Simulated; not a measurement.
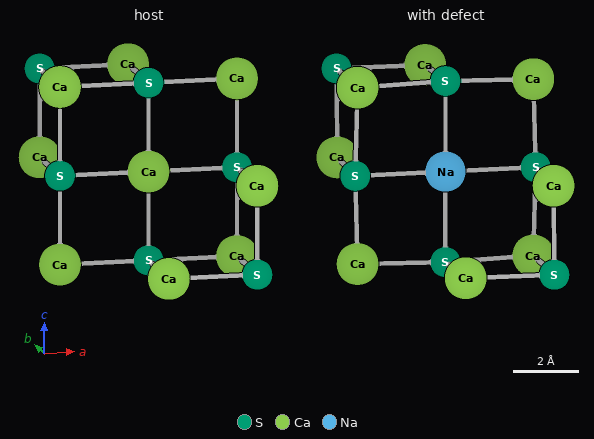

Left: perfect CaS. Right: the same region with one point defect, after relaxing the atoms in a supercell of 64 sites. Style: ball-and-stick. Shown: the atoms within 5.4 Å of one point, in a slice 5.0 Å thick across the line of sight, slightly off an axis.

All numbers below come from DFT, PBEsol, PAW, plane waves. Set-up: plane-wave cutoff 420 eV; k-point mesh 1 × 1 × 1; mesh shifted by (0.25, 0.25, 0.25); collinear spin. Fermi-Dirac smearing of 0.01 eV. The axes drawn are those of the host's conventional cell.

Which defect is it?

Answer. A calcium atom is replaced by sodium.

The charge state of the cell is 0.

What does the relaxation do around it?

Answer. In the host the Ca atom has 6 S at 2.82 Å; the Na atom ends with 6 S at 2.87 Å. Of the host's atoms, a sulfur atom moves furthest from its site, by 0.05 Å. The cell's net moment is 0.89 μB.

The PBEsol relaxation behind this (64 atoms in its input) needed 9.4 s (wall time) on one NVIDIA GB300 GPU, with 8 threads of Arm Neoverse V2. The machine was shared, and the program was a development build.
